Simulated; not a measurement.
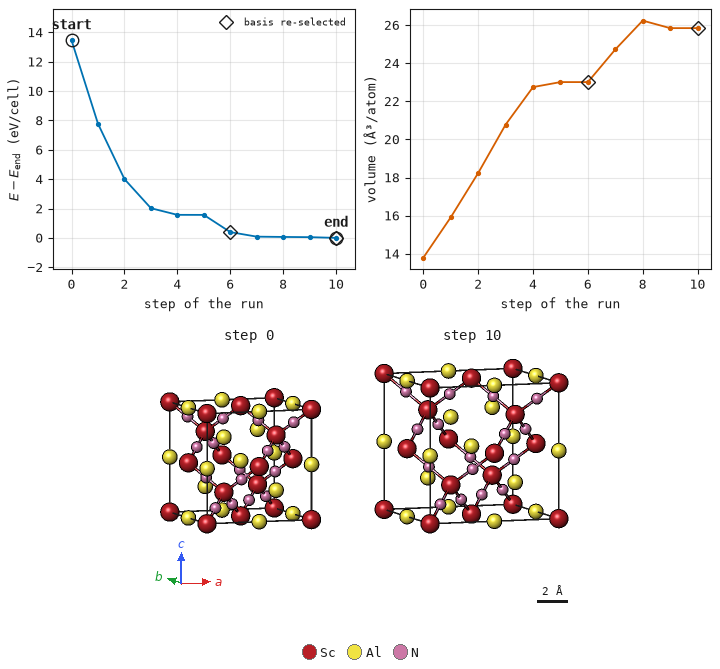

First and last geometry of a relaxation of solid ScAlN₂ (a generated structure, set up in Fd-3m) (coarse preliminary run), with the history of the run. A ball-and-stick model of the conventional cell (4 times the calculation's cell), seen slightly off an axis. Lengths and directions refer to the drawn axes.

Level of theory: DFT PBE, scalar-relativistic, plane waves, PAW. (plane-wave cutoff 420 eV; k-point mesh 4 × 4 × 4; occupations gaussian; smearing width 0.1 eV; collinear spin; cell and atoms relaxed; force threshold 0.04 eV/Å; at most 70 steps)

Did the run converge, and what did it change?

It converged. No atom moves by more than 0.005 Å relative to the cell. The drawn cell changes as follows: a = b = c 7.614 → 9.386 Å (+23.3 %); the volume changes by +87.3 %. Among the contacts that change: Sc–Sc 3.297 → 4.064 Å, N–Sc 1.649 → 2.032 Å. The space group stays Fd-3m (No. 227). After 8 accepted moves (10 points after the start) the energy has fallen by 13.457 eV per cell of the calculation. All forces vanish by symmetry, so only the cell relaxes. The pressure goes from 67.47 to 0.06 GPa. The SCF was repeated twice at an unchanged geometry on a basis and grid sized afresh for the cell, which shifted the energy by 1.172 eV per cell of the calculation at most.

Time and hardware: the PBE cell relaxation behind this (8 atoms in its input) took 63 s on one thread of Arm Neoverse V2, with a peak memory of 0.5 GiB. Launch command: `dft run input.yaml --threads 1 --pin off --max-ram 2560MiB --backend cpu --events-out ev --progress --plain --runs-dir out`. The host was shared, and the program was a development build.
